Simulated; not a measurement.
System: SiGe, space group Pmma, 4 atoms in the cell.

```cif
data_structure
_symmetry_space_group_name_H-M 'P 1'
_symmetry_Int_Tables_number 1
_cell_length_a 3.9253
_cell_length_b 3.9306
_cell_length_c 5.5369
_cell_angle_alpha 90.000
_cell_angle_beta 90.000
_cell_angle_gamma 90.000
_cell_volume 85.43
loop_
_atom_site_label
_atom_site_type_symbol
_atom_site_fract_x
_atom_site_fract_y
_atom_site_fract_z
_atom_site_occupancy
Si1 Si 0.75000 0.00000 0.87999 1
Si2 Si 0.25000 0.00000 0.12001 1
Ge1 Ge 0.25000 0.50000 0.36938 1
Ge2 Ge 0.75000 0.50000 0.63062 1
```

DFT, PBE, plane waves, PAW, no spin polarisation, 6×6×6 k mesh, Fermi-Dirac smearing of 0.02 eV.

What does the calculation give for the electronic structure? The path is Γ–X–S–Y–Γ–Z–U–R–T–Z|X–U|Y–T|S–R.

A semiconductor. The gap along this path is 0.37 eV and indirect, from the valence-band top at Γ to the conduction-band bottom at T; the smallest direct gap is 0.58 eV, at Γ. The top valence level at Γ is a single band, not degenerate (spin aside). The next level lies only 0.06 eV lower. The direct gaps are 0.58 eV at Γ, 2.13 eV at U and 3.34 eV at S.

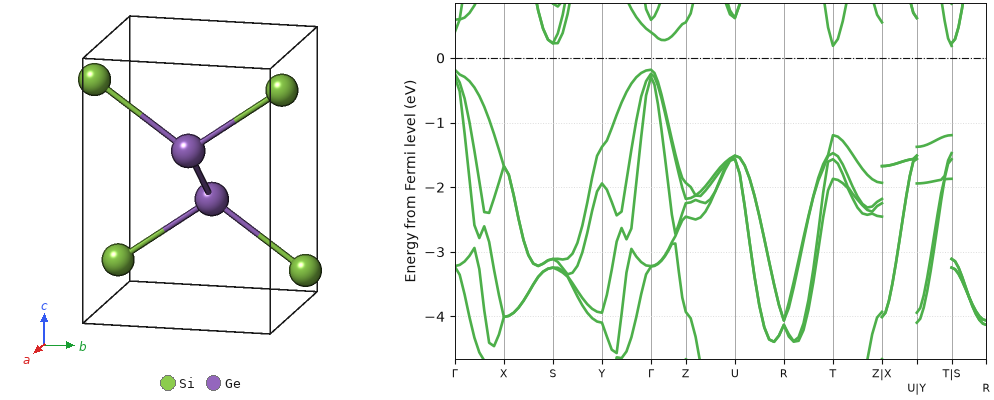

Band structure, beside the structure. Energies are counted from the Fermi level.

Cost: the PBE band structure behind this (4 atoms in its input) needed 13 s on 2 threads of Arm Neoverse N1, with a peak memory of 0.43 GiB. The command was `dft run input.yaml --threads 2 --pin off --max-ram 2211MiB --backend cpu --events-out ev --progress --plain --runs-dir out`. The host was shared, so the time is rough. The program was a development build.
